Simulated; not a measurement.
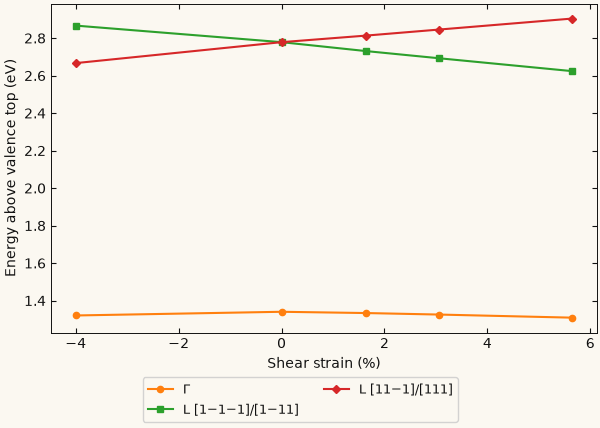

Lowest conduction level at each named k point, counted from the valence-band top at Γ.

System: zincblende AgI, space group F-43m (No. 216), 2 atoms in the primitive cell, relaxed with r2SCAN; unstrained, cubic a = 6.577 Å. The cell is sheared in the xy plane (engineering strain), and the atoms are relaxed again with r2SCAN. Points keep the names of the unstrained cell; those that the strain makes unlike carry their directions on the cubic axes x, y, z. Level of theory: PBE, built-in PAW set, no spin polarisation, no spin-orbit coupling, 6×6×6 k mesh, 420 eV cutoff, Fermi-Dirac smearing of 0.02 eV.

Question: How does the strain split the L points of the conduction band?

Answer: Unstrained, the L points are equivalent. At +5.64 % the lowest conduction level is 2.62 eV at L [1−1−1]/[1−11] and 2.90 eV at L [11−1]/[111] above the valence top, a splitting of 0.28 eV, or 50 meV for each 1 % of strain on average.

Question: Which of these conduction levels is lowest, and does that change?

Answer: The lowest is the one at Γ, over the whole range, so among these points the gap stays direct.

The values:
```
 strain  Γ (eV)  L [1−1−1]/[1−11] (eV)  L [11−1]/[111] (eV)
   −4 %    1.32                   2.87                 2.67
    0 %    1.34                   2.78                 2.78
+1.65 %    1.33                   2.73                 2.81
+3.06 %    1.33                   2.69                 2.85
+5.64 %    1.31                   2.62                 2.90
```

The strain splits the threefold valence top at Γ, and levels count from its highest part. Spin-orbit coupling is left out, which matters for I. LDA, GGA and most meta-GGA functionals understate gaps.

Time and hardware: 5 timed runs behind this (PBE single point; inputs of 2 atoms) took 2 to 13 s of wall time each (median 4.4 s), on 2 to 4 threads (processor not recorded). The program was a development build.
